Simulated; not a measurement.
P (R-3m, No. 166): the end point of a relaxation with the program, DFT r2SCAN, scalar-relativistic, plane waves, PAW; the starting structure was generated, so it need not be a known form of this composition.

```cif
data_structure
_symmetry_space_group_name_H-M 'R-3m:H'
_symmetry_Int_Tables_number 166
_cell_length_a 6.5280
_cell_length_b 6.5280
_cell_length_c 26.1098
_cell_angle_alpha 90.000
_cell_angle_beta 90.000
_cell_angle_gamma 120.000
_cell_volume 963.58
loop_
_atom_site_label
_atom_site_type_symbol
_atom_site_symmetry_multiplicity
_atom_site_Wyckoff_symbol
_atom_site_fract_x
_atom_site_fract_y
_atom_site_fract_z
_atom_site_occupancy
P1 P 18 h 0.79384 0.20616 0.24033 1
P2 P 18 h 0.15960 0.84040 0.03636 1
```

What will a HAADF-like image along [101] show? The image is simulated as a sum over atoms of Z^1.8, blurred by a 0.50 Å probe (no channelling). The probe carries 15 % of its weight in a tail 2.5 times as wide. Shot noise was added.

The columns repeat on an oblique net of 2.16 × 5.60 Å with an angle of 100° (plane group p2). All columns are alike (P). The shortest distance between visible columns is 0.31 Å in projection. Along the beam the structure repeats every 26.91 Å (by the cell; the image doesn't show it).

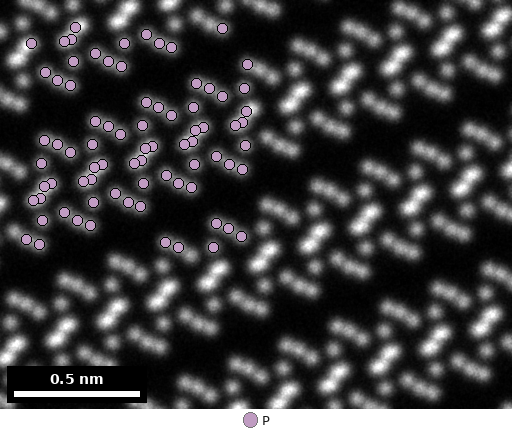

The simulated image, with the columns of the model marked in one corner.

Timing: the r2SCAN cell relaxation behind this (12 atoms in its input) needed 11 min of wall time on one thread (processor not recorded). The program was a development build.
